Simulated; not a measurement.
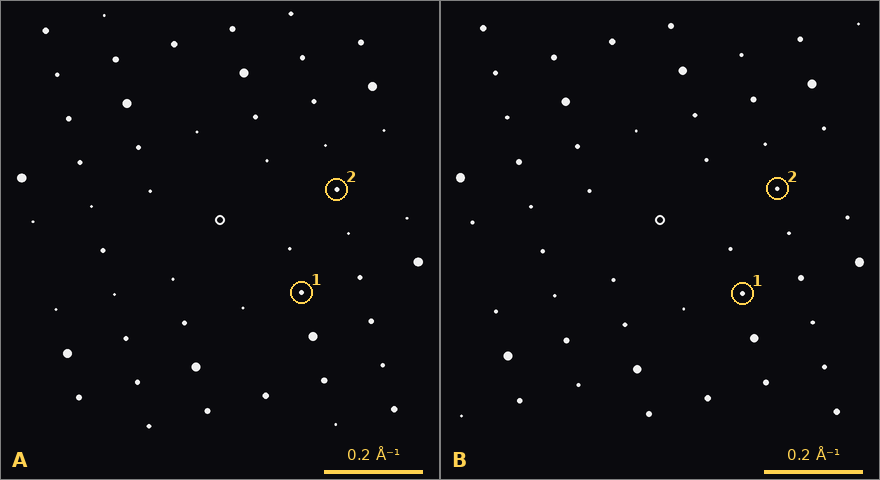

Kinematic electron diffraction patterns (300 kV, B = 0.5 Å², same scale) along [010] of the run's own cell, for the start and the end of one relaxation of LaSbTe with the program, DFT, PAW plane waves, pbe. k mesh 4×7×3. The start is a generated model structure, and the relaxation ends in the nearest stationary point of its symmetry, not necessarily the ground state. Spot 1 is -1 0 -2 and spot 2 is -2 0 0 in both.

Start structure:

```
CELL_PARAMETERS angstrom
8.06391 0.00000 0.00000
0.00000 4.29377 0.00000
0.00000 0.00000 10.59884
ATOMIC_POSITIONS crystal
La 0.22219 0.25000 0.34357
La 0.27781 0.75000 0.84357
La 0.72219 0.25000 0.15643
La 0.77781 0.75000 0.65643
Sb 0.08944 0.25000 0.03845
Sb 0.41056 0.75000 0.53845
Sb 0.58944 0.25000 0.46155
Sb 0.91056 0.75000 0.96155
Te 0.09344 0.25000 0.65021
Te 0.40656 0.75000 0.15021
Te 0.59344 0.25000 0.84979
Te 0.90656 0.75000 0.34979
```

Which pattern belongs to the start structure, and which to the relaxed one?

Answer. B is the start: its cell gives d(1) = 4.429 Å, d(2) = 4.032 Å and an angle of 56.7°. A is the relaxed structure, with d(1) = 4.482 Å (+1.2 %), d(2) = 4.046 Å (+0.4 %) and 56.4°.

Name reflections whose intensity changes strongly on relaxation.

Answer. 2 0 -3 goes from 3.2 to 9.4 % of the strongest spot; 2 0 -2 goes from 14 to 6.4 % of the strongest spot; 2 0 0 goes from 4.9 to 8.9 % of the strongest spot.

What did the relaxation do to the structure and the energy?

Answer. The volume changed by +4.2 % to 31.86 Å³ an atom; with the mean shift removed, the atoms moved by up to 0.14 Å relative to the cell (Sb most); the space group stayed Pnma (No. 62); the free energy fell by 70 meV an atom. Relaxed cell: a = 8.093 Å, b = 4.388 Å, c = 10.766 Å, α = 90.00°, β = 90.00°, γ = 90.00°.

Timing: the run behind this (12 atoms in its input) took 5.3 min of wall time on 2 threads of Arm Neoverse V2. The command was `dft run input.yaml --threads 2 --pin off --max-ram 3584MiB --backend cpu --events-out ev --progress --plain --runs-dir out`. The host was shared, so the time is rough. The program was a development build.
